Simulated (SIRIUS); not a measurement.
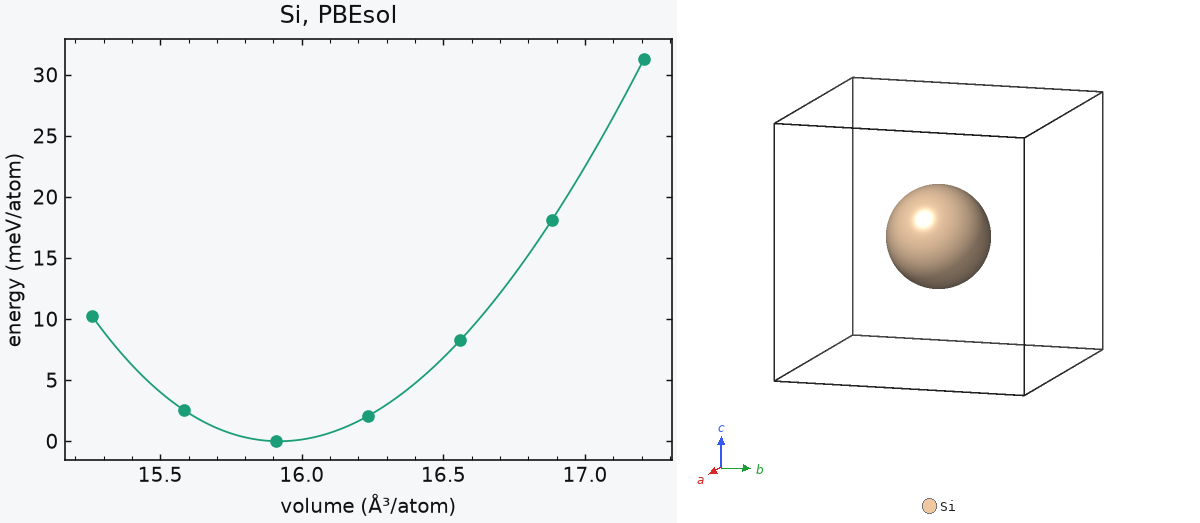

How it was computed, with SIRIUS 7.12.0: all-electron LAPW DFT, no spin polarisation; energies at scaled volumes of the given cell, shape and fractions fixed, counted from the fit's minimum, third-order Birch-Murnaghan fit. Level: PBEsol.

| setting | value |
| --- | --- |
| k mesh | 10×10×10 |
| occupations | Fermi–Dirac |
| smearing width | 0.05 eV |
| potentials | all electron FP LAPW |
| program settings | basis apw+lo standard, gk cutoff 3.41 1/bohr, pw cutoff 20 1/bohr |

Cell as given: a = 2.532 Å, b = 2.532 Å, c = 2.532 Å, α = 90.00°, β = 90.00°, γ = 90.00°; 1 atom.

**Figure.** Energy against volume for Si, space group Pm-3m (No. 221). The conventional cell is drawn beside the plot.

A third-order Birch–Murnaghan fit gives V0 = 15.92 Å³/atom, B0 = 111 GPa and B′ = 4.5. The energy is 10.21 meV/atom at volume 15.26 Å³/atom and 31.32 meV/atom at 17.21 Å³/atom; the lowest computed point is at volume 15.91 Å³/atom (−0.01 meV/atom), and no other minimum shows.

Run time: the PBEsol equation of state behind this took 80 s on one thread of Arm Neoverse V1. The host was shared with other jobs, which can slow a run.
